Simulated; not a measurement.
System: Re, space group Im-3m (No. 229).

The given structure:
```cif
data_structure
_symmetry_space_group_name_H-M 'P 1'
_symmetry_Int_Tables_number 1
_cell_length_a 2.6583
_cell_length_b 2.6583
_cell_length_c 2.6583
_cell_angle_alpha 109.471
_cell_angle_beta 109.471
_cell_angle_gamma 109.471
_cell_volume 14.46
loop_
_atom_site_label
_atom_site_type_symbol
_atom_site_fract_x
_atom_site_fract_y
_atom_site_fract_z
_atom_site_occupancy
Re1 Re 0.00000 0.00000 0.00000 1
```

Calculation: plane-wave DFT, scalar-relativistic PAW made under PBE with cores redone for the functional, no dispersion; the given relaxed cell is scaled uniformly, energy at zero smearing counts from the unscaled cell, pressure at the given Fermi-Dirac smearing is positive in compression. Level: LDA, no spin polarisation.

- wave cutoff: 420 eV
- smearing width: 0.1 eV
- k mesh: 16×16×16

V(given) is 14.46 Å³/atom.

Describe the result: the energy change per atom and pressure against V/V(given). The V/V(given) takes the values 0.88, 0.92, 0.96, 1.00, 1.04, 1.08, 1.12.

A third-order Birch–Murnaghan fit gives V0 = 14.47 Å³/atom, B0 = 395 GPa and B′ = 4.5. The energy change per atom is 327 meV at V/V(given) 0.88 and 208 meV at 1.12; the lowest computed point is at V/V(given) 1.00 (0 meV), and no other minimum shows. The pressure falls from 68 GPa at V/V(given) 0.88 to −34 GPa at 1.12, and changes sign near 1.00.

| V/V(given) | energy change per atom (meV) | pressure (GPa) |
| --- | --- | --- |
| 0.88 | 327 | 68 |
| 0.92 | 134 | 40 |
| 0.96 | 31 | 18 |
| 1.00 | 0 | 0 |
| 1.04 | 26 | −14 |
| 1.08 | 98 | −25 |
| 1.12 | 208 | −34 |

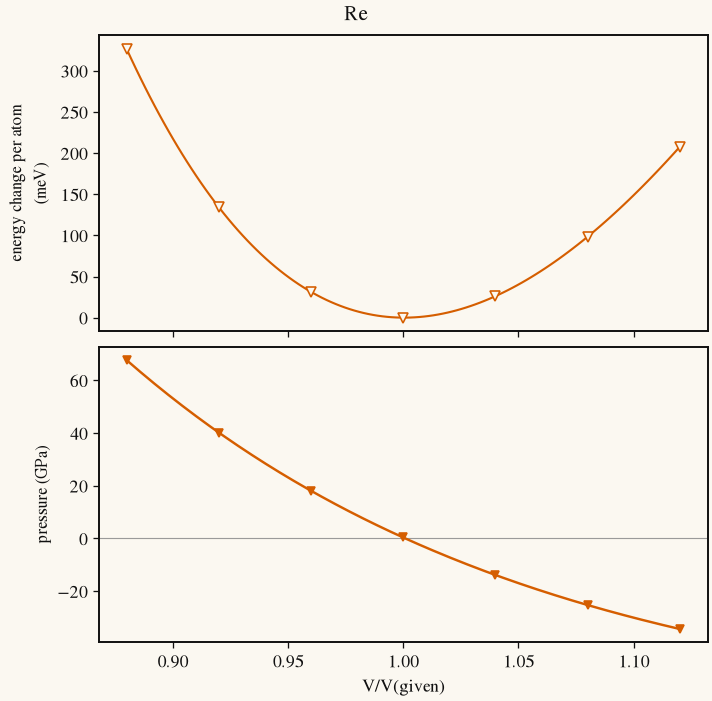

Time and hardware: 7 timed runs behind this took 0.9 to 0.93 s of wall time each (median 0.9 s), on 2 threads of Arm Neoverse V1. The hosts were shared, and the program was a development build.
